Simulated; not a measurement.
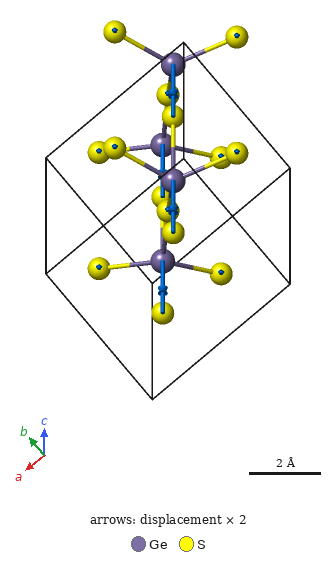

A relaxation of a crystal of Ge$_{2}$S$_{5}$ (a generated structure, set up in P6mm) (coarse preliminary run). The starting structure is drawn; blue arrows show the displacements (the part carried along by the change of the cell is left out), 2 times their true length.

A ball-and-stick model of the cell of the calculation, repeated 1 × 1 × 2 with one cell outlined, seen from a free direction.

Level of theory: DFT PBE, scalar-relativistic, plane waves, PAW.

The input:
```yaml
crystal:
  lattice:
    - [6.99240445, 0.0, 0.0]
    - [-3.49620222, 6.05559988, 0.0]
    - [0.0, 0.0, 4.04037072]
  atoms:
    - { symbol: Ge, position: [0.33333333, 0.66666667, 0.5] }
    - { symbol: Ge, position: [0.66666667, 0.33333333, 0.5] }
    - { symbol: S, position: [0.33333333, 0.66666667, 0.05294507] }
    - { symbol: S, position: [0.0, 0.5, 0.58662571] }
    - { symbol: S, position: [0.5, 0.5, 0.58662571] }
    - { symbol: S, position: [0.5, 0.0, 0.58662571] }
    - { symbol: S, position: [0.66666667, 0.33333333, 0.05294507] }
basis:
  ecutwfc: 420
kpoints:
  mp_grid: { grid: [3, 3, 4] }
hamiltonian:
  xc: pbe
scf:
  occupations: { method: gaussian, width: 0.1 }
  lower_state_search: "off"
output:
  forces: true
  stress: true
  eigenvalues: true
relax:
  adjacent_minimum: "off"
  f_tol: 0.04
  max_steps: 70
  cell: { stress_tol: 0.4 }
```

Launched with:
```bash
dft run input.yaml --threads 1 --pin off --max-ram 2560MiB --backend cpu --events-out ev --progress --plain --runs-dir out
```

Question: What did the optimiser do to the structure, and how much energy did it gain?

Answer: After 22 accepted moves (26 points after the start) the energy has fallen by 1665 meV per atom. Largest force component: 12 eV/Å at the start, 0.017 eV/Å at the end. The pressure goes from 42.41 to 0.06 GPa. The line search rejected the trial step at point 18 of the run, counted from 0. At 3 points the geometry stayed and the basis and grid were re-selected for the new cell (energy shift of 27.1 meV per atom at most each time). The largest moves relative to the cell, 0.59 Å, are those of Ge1 and Ge2. Ge2 goes along −c. By element the largest moves are Ge 0.59 Å, S 0.47 Å. The volume changes by +52.6 %, with a = b 6.992 → 6.513 Å (−6.9 %), c 4.040 → 7.106 Å (+75.9 %). Among the contacts that change: Ge1–S3 2.234 → 4.984 Å, S3–S4 2.761 → 4.152 Å, Ge1–S3 (another image) 1.806 → 2.122 Å, Ge1–S4 2.049 → 2.276 Å. Near contacts open: Ge1–S3 (2.23 → 4.98 Å), Ge2–S7 (2.23 → 4.98 Å). Among the angles between lasting bonds that change: Ge1–S6–Ge2 160.3° → 111.4°, S4–Ge1–S5 117.1° → 91.4°, S3–Ge1–S4 99.8° → 124.3°. The space group stays P6mm (No. 183). The run took 3.3 min on 1 thread of Arm Neoverse V1, with other jobs on the host, peak memory 0.42 GiB.
